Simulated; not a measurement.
# LaMnO3: what the fields show

```xyz
5
Lattice="3.9583 0.0000 0.0000 0.0000 3.9583 0.0000 0.0000 0.0000 3.9583" Properties=species:S:1:pos:R:3 pbc="T T T"
Mn    0.0000    0.0000    0.0000
O     1.9792    0.0000    0.0000
O     0.0000    1.9792    0.0000
O     0.0000    0.0000    1.9792
La    1.9792    1.9792    1.9792
```

Space group Pm-3m; built by placing these elements on a known structure type; Hubbard U of 5.64 eV on Mn d only; spin-polarised.

Computed with DFT, PAW plane waves, PBE+U.

Core electrons are frozen (PAW), and the valence fields are smoothed inside the atomic spheres.

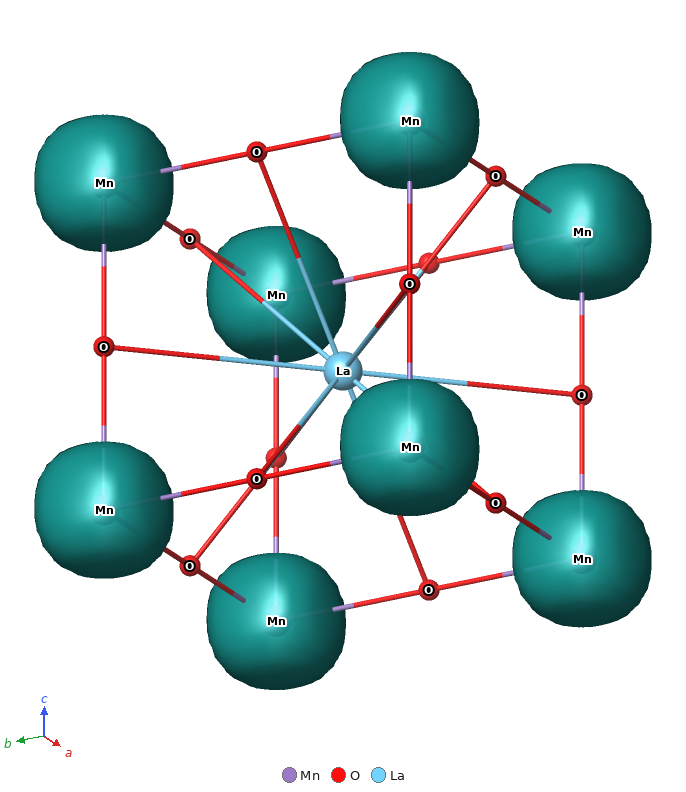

Figure 1. Isosurface of the magnetisation density (up minus down) at +0.4 e/Å³ (teal), seen at an oblique angle. Sticks mark near contacts.

### Describe the spin distribution.

The spin density sits on Mn: +3.6 μB in one cell of 5 atoms, with smaller moments on O (up to −0.06 μB): parallel moments, as they must be, since the calculation's own cell holds one magnetic site. The cell of the calculation (5 atoms) carries 4.0 μB of net spin moment.

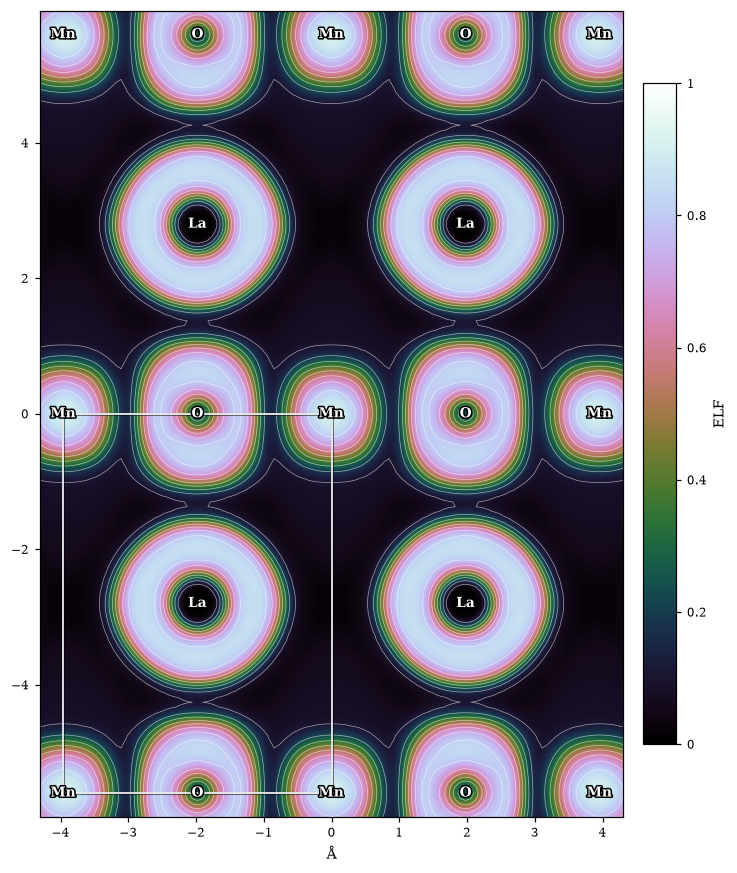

Figure 2. Electron localisation function on the (011) plane of the conventional cell.

### Interpret the plot.

- Atoms in the plane: Mn, O and La.
- Mn–O (1.98 Å): the ELF peaks at about 0.80 in the valence shell of O, 0.6 Å from its nucleus, and is about 0.20 at the midpoint; no shared electron pair shows on this line.
- La–O (2.80 Å): the ELF is about 0.10 at the midpoint (a closed-shell, largely ionic contact).
- The features right at Mn and La lie inside the PAW spheres, where the map follows smoothed inner orbitals and isn't to be read closely.

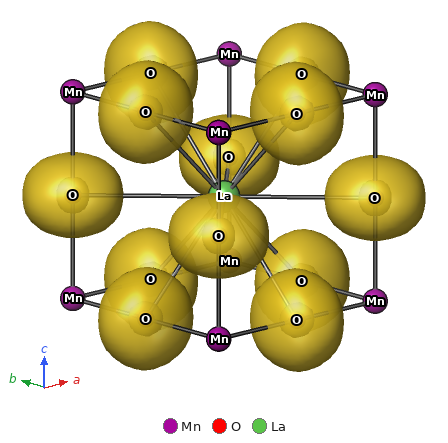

Figure 3. Isosurface of the electron localisation function at 0.65 (yellow), seen at an oblique angle. Only the valence region is drawn (cores and ρ < 0.01 e/Å³ removed). Sticks mark near contacts.

### Describe the localisation domains.

The surface consists of three regions wrapped around O (the valence shell of each), counted in one cell of 5 atoms. Regions shared between cells count once.

### Which way does charge flow, and how much by Bader's partition?

Electrons move from Mn and La towards O. Bader charges: Mn +1.74, O −1.28 and La +2.10 e.

Run time: the run behind this (5 atoms in its input) took 30 s of wall time on 2 threads (processor not recorded). The command was `dft run input.yaml --threads 2 --pin off --max-ram 4096MiB --backend cpu --events-out ev --progress --plain --runs-dir out`. The program was a development build.
